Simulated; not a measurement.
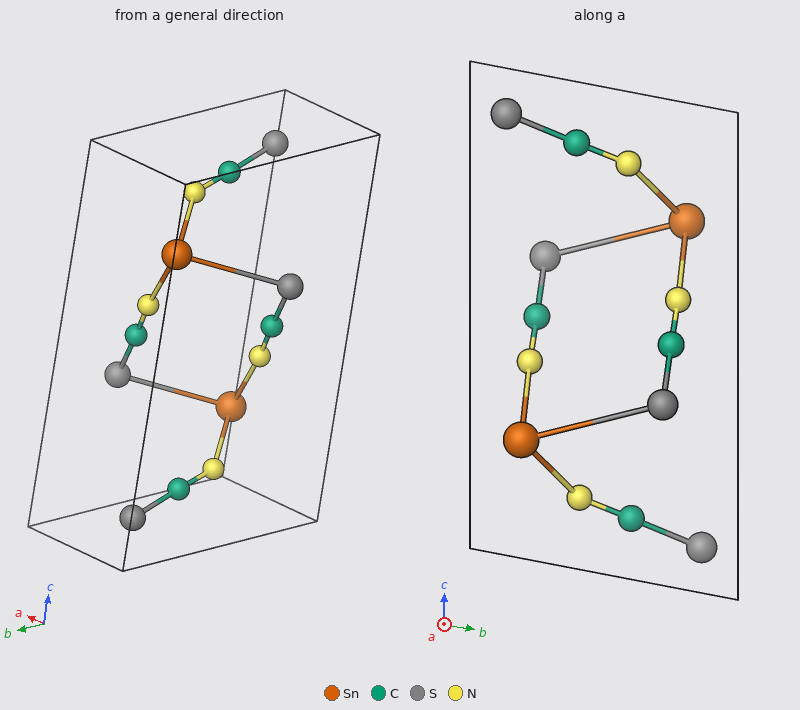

The image is a ball-and-stick drawing of a crystal, viewed from a general direction and along the a axis. The outline marks the conventional unit cell.

Bonds shown: C–N up to 1.71 Å, C–S up to 2.10 Å, N–Sn up to 2.73 Å, S–Sn up to 3.17 Å (cut-off distances).

Determine the stoichiometry.

SnC2S2N2. The cell holds 2 Sn, 4 C, 4 S, 4 N, counting shared atoms by their share.

Give the crystal system and centring.

Primitive triclinic.

Identify the space group.

P-1 (No. 2).

Give the coordination environment of C.

Each C has one S and one N in a nearly linear arrangement.

How do the bonded atoms link up through the crystal?

The bonds build SnC2S2N2 chains along [010].

It goes back to a structure as deposited in the Crystallography Open Database. Earlier steps of the study may have refined or changed the cell and positions. It was run through an electronic-structure code as a DFT input.

At this level of theory the cell isn't at rest (force components up to 0.7 eV/Å), so its distances can differ from those at equilibrium, the more so the softer the solid.

Run time: the run behind this (14 atoms in its input) took 1.8 min of wall time on one thread of Arm Neoverse V2, with a peak memory of 1.3 GiB. Launch command: `dft run input.yaml --threads 1 --pin off --max-ram 3072MiB --backend cpu --events-out ev --progress --plain --runs-dir out`. The host was shared with other jobs. The program was a development build.
